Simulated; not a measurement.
A structure file:

```
Ce Sn
1.0
     5.02515    0.00000    0.00000
     0.00000    5.02515    0.00000
     0.00000    0.00000    5.02515
Ce Sn
3 1
Direct
  0.00000 0.50000 0.50000
  0.50000 0.50000 0.00000
  0.50000 0.00000 0.50000
  0.00000 0.00000 0.00000
```

Q: Describe what this structure looks like.

A: Formula: Ce$_{3}$Sn. It belongs to space group Pm-3m (No. 221) and has a primitive cubic lattice. The prototype is Cu₃Au (L1₂) type. Content of the cell: 3 Ce, 1 Sn (Z = 1). Ce bonds to eight Ce and four Sn in a cuboctahedral arrangement (3.55 Å to Ce, 3.55 Å to Sn). The neighbours of Sn are twelve Ce in a cuboctahedral arrangement at 3.55 Å. The bonds build a three-dimensional framework.

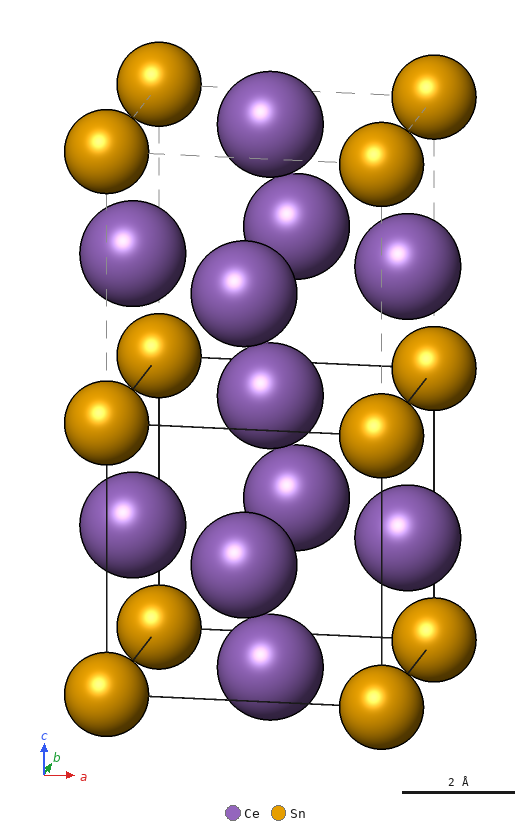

View slightly off an axis, drawn as a spheres-only model. A 1×1×2 array of cells is drawn; the conventional unit cell has the solid edges.

The model was built from a structure type known for this compound. The cell was then set to another volume. An electronic-structure calculation with the program was run on it.

Timing: the PBE+U single point behind this (4 atoms in its input) needed 25 s (wall time) on 2 threads of Intel Xeon at 2.7 GHz, with a peak memory of 0.65 GiB. The host was shared with other jobs. The program was a development build.
